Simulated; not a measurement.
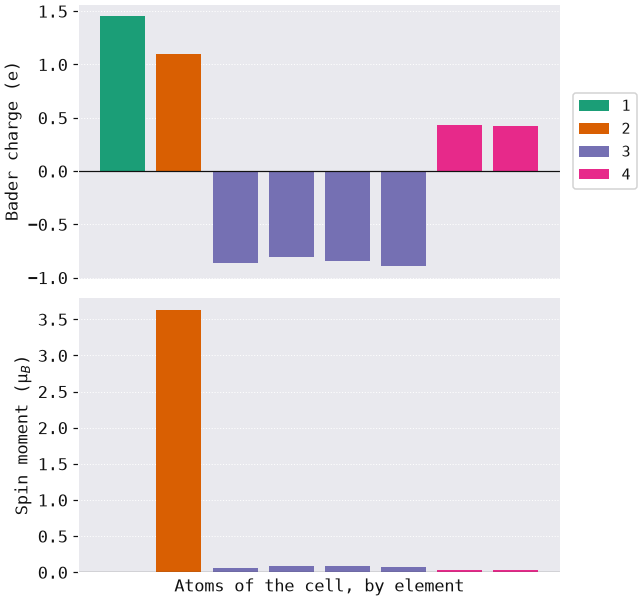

Bader charges of the atoms (positive: electrons lost), with their spin moments below.

Calculation on FeAg$_{2}$SnS$_{4}$, space group P1 (No. 1), 8 atoms in the cell.

DFT with r2SCAN, PAW plane waves, spin-polarised, 4×4×3 k mesh, 500 eV cutoff, Gaussian smearing of 0.011 eV.

Q: Which number is which element?

A: 1 is Sn; 2 is Fe; 3 is S; 4 is Ag. The Bader charges are Sn +1.45 e, Fe +1.10 e, Ag +0.43 e and S from −0.89 to −0.81 e.

Cost: the run behind this (8 atoms in its input) took 5.4 min of wall time on one thread (processor not recorded). The program was a development build.
